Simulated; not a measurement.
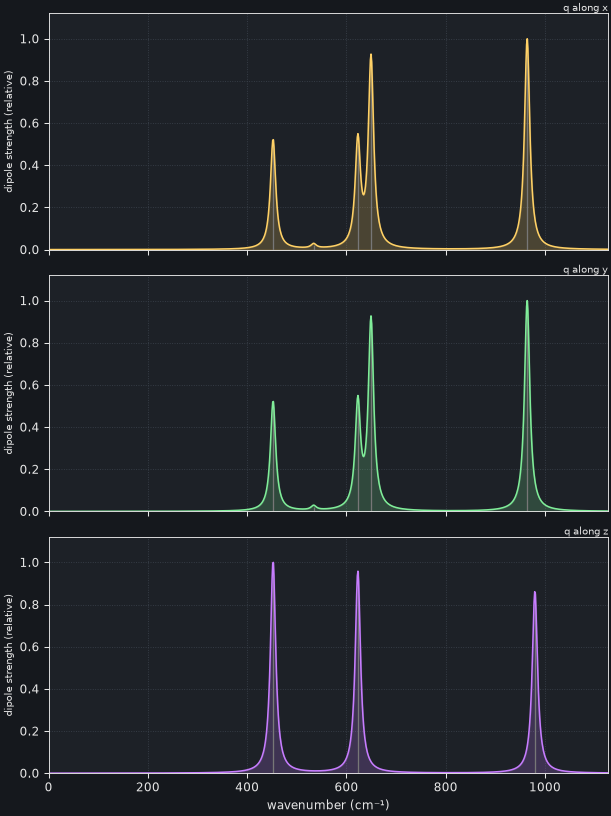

Caption: Polar optical modes, transverse and longitudinal, for each direction of approach to the zone centre for SiO₂, space group I4_1/amd (No. 141) (cell built by us, not taken from a database). Lines are broadened by Lorentzians of 13 cm⁻¹ full width; each panel is scaled to its strongest line.

Along x the polar lines lie at 452.1, 533.9, 622.9, 649.4, 964.0 cm⁻¹; along y the polar lines lie at 452.1, 533.9, 622.9, 649.4, 964.0 cm⁻¹; along z the polar lines lie at 452.1, 622.9, 979.6 cm⁻¹ (lines above 2 % of the strongest).

Calculation: optical phonons of an insulator on the approach to the zone centre along x, y and z with the field of polar modes, imaginary frequencies are negative; plane waves with PAW datasets. Level: PBE, no spin polarisation.

- wave cutoff: 420 eV
- k mesh: 10×10×10
- occupations: fixed
- pressure: 0 GPa

Structure:
```
CELL_PARAMETERS angstrom
-1.76357 1.76357 4.25940
1.76357 -1.76357 4.25940
1.76357 1.76357 -4.25940
ATOMIC_POSITIONS crystal
Si 0.00000 0.00000 0.00000
Si 0.75000 0.25000 0.50000
O 0.79216 0.79216 0.00000
O 0.95784 0.45784 0.50000
O 0.54216 0.04216 0.50000
O 0.20784 0.20784 0.00000
```

Cost: the PBE phonon run behind this took 15 min on one thread of Intel Xeon Platinum 8259CL (Skylake/Cascade Lake), with a peak memory of 2 GiB. Command: `dft run input.yaml --threads 1 --pin off --max-ram 2560MiB --backend cpu --events-out ev --progress --plain --runs-dir out`. The host was shared with other jobs. The program was a development build.
